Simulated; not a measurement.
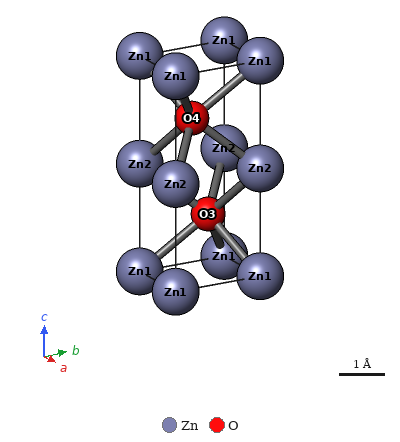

**Figure 1.** The input geometry of run 1 (ball-and-stick view of the cell of the calculation, seen slightly off an axis; atoms are numbered from 1 in the order of the input). Near neighbours in the crystal (not all of them lie inside the picture): Zn has 6 O at 2.02 Å; O has 6 Zn at 2.02 Å.

## ZnO: a changed input and its effect

System: ZnO (P6₃/mmc, 4 atoms in the cell).
Method of run 1: DFT, PBE, PAW with the program's default frozen-core files, scalar-relativistic, no spin polarisation.

Text and figures count atoms from 1; the logs count them from 0 in places.

## Input, run 1
```yaml
crystal:
  lattice:
    - [2.78068905, 0.0, 0.0]
    - [-1.390344525, 2.4081473573, 0.0]
    - [0.0, 0.0, 4.9162235575]
  atoms:
    - { symbol: Zn, position: [0.0, 0.0, 0.0] }
    - { symbol: Zn, position: [0.0, 0.0, 0.5] }
    - { symbol: O, position: [0.3333333333, 0.6666666667, 0.25] }
    - { symbol: O, position: [0.6666666667, 0.3333333333, 0.75] }
kpoints:
  mp_grid: { grid: [11, 11, 7] }
scf:
  occupations: { method: fermi_dirac, width: 0.08 }
hamiltonian:
  xc: pbe
  pseudopotentials: { kind: paw }
output:
  forces: true
  stress: true
  eigenvalues: true
  populations: true
```

Launched with:
```bash
dft run input.yaml --threads 1 --pin off --max-ram 3072MiB --backend cpu --events-out ev --progress --plain --runs-dir out
```

Hardware: 1 thread of Intel Xeon (Sapphire Rapids), 64 GiB of memory available, shared host.

## Output, shortened to warnings, some set-up lines, iterations and results (run 1)
```
Basis set: ecut = 420 eV, 653 PW (Γ), exchange–correlation on 40×40×72 points (8 copies of the dense FFT grid, shifted against one another)
Symmetry: 24 space group operations
k-points: 64 of 847
Initial density: superposition of atomic densities (neutral atoms: chi_scale 0, normalization atom), corrected by the library's trained network
[...]
SCF iter   1: F=—  HF=-7771.540658 eV  |F-HF|=—  |Δ(HF+E_count)|=         —  Δρ=3.99e-3  dr2=2.43e-3  ethr=1.77e-3  ⟨swp⟩=6.1  Hψ=6651  notcnv=0
SCF iter   2: F=—  HF=-7771.540571 eV  |F-HF|=—  |Δ(HF+E_count)|=   8.72e-5  Δρ=9.94e-4  dr2=1.21e-4  ethr=6.75e-6  ⟨swp⟩=2.0  Hψ=2983  notcnv=0
SCF iter   3: F=—  HF=-7771.540529 eV  |F-HF|=—  |Δ(HF+E_count)|=   4.20e-5  Δρ=7.84e-4  dr2=8.96e-5  ethr=3.35e-7  ⟨swp⟩=2.0  Hψ=2432  notcnv=0
SCF iter   4: F=—  HF=-7771.540541 eV  |F-HF|=—  |Δ(HF+E_count)|=   1.19e-5  Δρ=3.08e-4  dr2=1.39e-5  ethr=2.49e-7  ⟨swp⟩=2.2  Hψ=2399  notcnv=0
SCF iter   5: F=—  HF=-7771.540544 eV  |F-HF|=—  |Δ(HF+E_count)|=   3.54e-6  Δρ=6.19e-5  dr2=5.91e-7  ethr=3.86e-8  ⟨swp⟩=2.9  Hψ=2772  notcnv=0
SCF iter   6: F=-7771.540545 eV  HF=-7771.540544 eV  |F-HF|=1.86e-9  |Δ(HF+E_count)|=   2.28e-7  Δρ=5.64e-6  dr2=5.40e-9  ethr=2.78e-10  ⟨swp⟩=5.7  Hψ=6672  notcnv=0
SCF 1 converged in 6 iterations: F = -7771.540545 eV  dr2 = 5.40e-9
SCF converged after 6 iterations
Free energy (F): -7771.540545 eV
Harris-Foulkes:  -7771.540544 eV  (|F-HF|=1.86e-9)
Internal energy: -7771.540544 eV  (E = F + TS)
E sigma→0 (E₀):  -7771.540544 eV
Entropy (-TS):   -0.000001 eV (-0.000 meV/atom)
Fermi energy:    14.395864 eV
--- Per-component energies (eV) ---
  E_band       = 256.062797
  E_kinetic    = 626.479847
  E_local      = -3166.499087  (includes V_loc(G=0)·N_el)
  E_nonlocal   = 1342.460315
  E_hartree    = 1318.490543
  E_xc         = -424.922397
  E_vxc        = -296.874187  (∫ρ·V_xc dr)
  E_paw        = -3985.328585  (= ΣΔE_a)
  E_vpaw       = -886.485371  (= ΣTr[D̂ρ^β])
  E_aug_tail   = 0.004247  (compensation charges beyond the density's cutoff)
  E_ewald      = -3482.225427
  E_smearing   = -0.000001  (= −TS)
  E_closure    = -0.000000  (closes the sum)
  Σ components = -7771.540545   (vs F -7771.540545, Δ=0.00e0)
--- Forces (eV/Å), atoms counted from 1 ---
  atom   1  Zn     0.00000000     0.00000000     0.00000000
  atom   2  Zn    -0.00000000     0.00000000     0.00000000
  atom   3  O      0.00000000    -0.00000000     0.00000000
  atom   4  O      0.00000000     0.00000000     0.00000000
  max |Σ_I F_I| component: 5.55e-17 eV/Å
--- Stress (GPa, compression-positive) ---
       58.557825       0.000000       0.000000
        0.000000      58.557825       0.000000
        0.000000       0.000000      58.573886
  P = ⅓ Tr σ = 58.5632 GPa (585.632 kbar)
--- Löwdin populations: 4 sites ---
  site symbol       q [e]
     0     Zn     10.5628
     1     Zn     10.5628
     2      O      7.2749
     3      O      7.2749
  spilling = 0.009017 (of n_electrons = 36.000000)
```

The input of run 2 differs as follows (lines with − go, lines with + come):
```diff
-  pseudopotentials: { kind: paw }
+  pseudopotentials: { kind: all_electron, lapw: { basis_error: 0.001 } }
```

Predict how the results change.

The total energies belong to different models, so their difference says nothing on which is more stable or more accurate. The pressure goes from 58.56 to 58.25 GPa. The SCF takes 9 iterations against 6. The plane waves at Γ go from 653 to 623. On the same kind of shared host run 2 took about 11 times as long. The two runs start from different initial densities, which also moves the count.

## Output, shortened to warnings, some set-up lines, iterations and results (run 2)
```
Basis set: ecut = 407.0913079341672 eV, 623 PW (Γ), exchange–correlation at level 2
Symmetry: 24 space group operations
k-points: 64 of 847
Initial density: superposition of atomic densities (chi_scale 0.1, normalization cell, long waves kept (reshape's long-wave potential 0.00 eV rms))
[...]
SCF iter   1: F=—  HF=-101844.441267 eV  |F-HF|=—  |Δ(HF+E_count)|=         —  Δρ=1.26e-1  dr2=5.42e0  ethr=9.67e-3  ⟨swp⟩=2.0  Hψ=14053  notcnv=0
SCF iter   2: F=—  HF=-101841.551791 eV  |F-HF|=—  |Δ(HF+E_count)|=    2.89e0  Δρ=2.69e-2  dr2=2.33e-1  ethr=4.16e-4  ⟨swp⟩=2.0  Hψ=11299  notcnv=0
SCF iter   3: F=—  HF=-101841.485026 eV  |F-HF|=—  |Δ(HF+E_count)|=         —  Δρ=3.07e-2  dr2=3.60e-1  ethr=4.16e-4  ⟨swp⟩=2.0  Hψ=6591  notcnv=0
SCF iter   4: F=—  HF=-101841.493328 eV  |F-HF|=—  |Δ(HF+E_count)|=   8.30e-3  Δρ=1.36e-2  dr2=6.90e-2  ethr=4.16e-4  ⟨swp⟩=2.0  Hψ=6549  notcnv=0
SCF iter   5: F=—  HF=-101841.428180 eV  |F-HF|=—  |Δ(HF+E_count)|=   6.51e-2  Δρ=2.95e-3  dr2=1.81e-3  ethr=1.23e-4  ⟨swp⟩=2.0  Hψ=6206  notcnv=0
SCF iter   6: F=—  HF=-101841.428334 eV  |F-HF|=—  |Δ(HF+E_count)|=   1.54e-4  Δρ=7.10e-4  dr2=1.88e-4  ethr=3.23e-6  ⟨swp⟩=2.5  Hψ=6266  notcnv=0
SCF iter   7: F=—  HF=-101841.428351 eV  |F-HF|=—  |Δ(HF+E_count)|=   1.71e-5  Δρ=1.49e-4  dr2=7.43e-6  ethr=3.36e-7  ⟨swp⟩=2.0  Hψ=6210  notcnv=0
SCF iter   8: F=—  HF=-101841.428353 eV  |F-HF|=—  |Δ(HF+E_count)|=   1.94e-6  Δρ=1.87e-5  dr2=1.13e-7  ethr=1.33e-8  ⟨swp⟩=3.0  Hψ=6377  notcnv=0
SCF iter   9: F=-101841.428353 eV  HF=-101841.428353 eV  |F-HF|=3.22e-9  |Δ(HF+E_count)|=   1.17e-8  Δρ=3.56e-6  dr2=4.08e-9  ethr=2.02e-10  ⟨swp⟩=2.2  Hψ=6227  notcnv=0
SCF 1 converged in 9 iterations: F = -101841.428353 eV  dr2 = 4.08e-9
SCF converged after 9 iterations
Free energy (F): -101841.428353 eV
Harris-Foulkes:  -101841.428353 eV  (|F-HF|=3.22e-9)
Internal energy: -101841.428353 eV  (E = F + TS)
E sigma→0 (E₀):  -101841.428353 eV
Entropy (-TS):   -0.000000 eV (-0.000 meV/atom)
Fermi energy:    17.068980 eV
--- Per-component energies (eV) ---
  E_band       = -2783.055285
  E_kinetic    = 103667.436351
  E_xc         = -4376.377955
  E_electrostatic = -201132.486748  (all electrons and nuclei)
  E_smearing   = -0.000000  (= −TS)
  E_closure    = 0.000000  (closes the sum)
  E_atoms      = -101825.636818  (free atoms, spherical and without spin; not in F)
  Σ components = -101841.428353   (vs F -101841.428353, Δ=0.00e0)
  Basis errors (estimates in eV, not in F): energy 3.7e-4 per atom: plane waves 3.4e-4 (1.9e-4 summed), levels above the bands 1.5e-62, relativity 5.2e-8, radial functions 3.8e-5, core shells 5.8e-10; eigenvalues (radial functions only) 1.1e-5; not estimated: angular momenta, meshes, grids; target …
--- Forces (eV/Å), atoms counted from 1 ---
  atom   1  Zn     0.00000000     0.00000000     0.00000000
  atom   2  Zn     0.00000000     0.00000000     0.00000000
  atom   3  O      0.00000000     0.00000000     0.00000000
  atom   4  O      0.00000000     0.00000000     0.00000000
  max |Σ_I F_I| component: 2.78e-17 eV/Å
--- Stress (GPa, compression-positive) ---
       58.278880       0.000000       0.000000
        0.000000      58.278880       0.000000
        0.000000       0.000000      58.182614
  P = ⅓ Tr σ = 58.2468 GPa (582.468 kbar)
--- Löwdin populations: 4 sites ---
  site symbol       q [e]
     0     Zn     28.5714
     1     Zn     28.5714
     2      O      9.2530
     3      O      9.2530
  spilling = 0.004621 (of n_electrons = 76.000000)
```

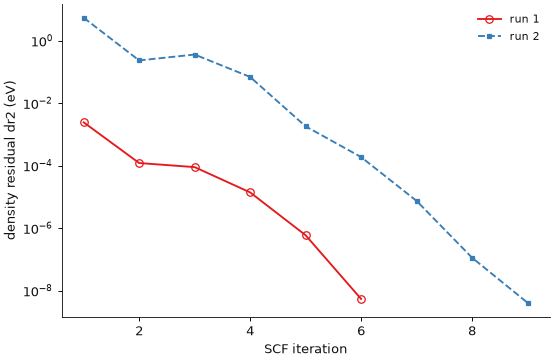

**Figure 2.** Convergence of the two runs: density residual dr2 against the SCF iteration. Run 1 takes 6 iterations in all, and run 2 takes 9.

## The two runs side by side

```csv
quantity,run 1,run 2
outcome,converged,converged
free energy per atom (eV),−1942.8851,−25460.3571
pressure (GPa),58.56,58.25
largest force (eV/Å),0.000,0.000
SCF iterations,6,9
irreducible k-points,64,64
plane waves at Γ,653,623
wall time (shared host),2.2 s,25 s
```

For run 1: The cell is under a pressure of 59 GPa at this level, so it is not at its equilibrium volume. For run 2: The cell is under a pressure of 58 GPa at this level, so it is not at its equilibrium volume.
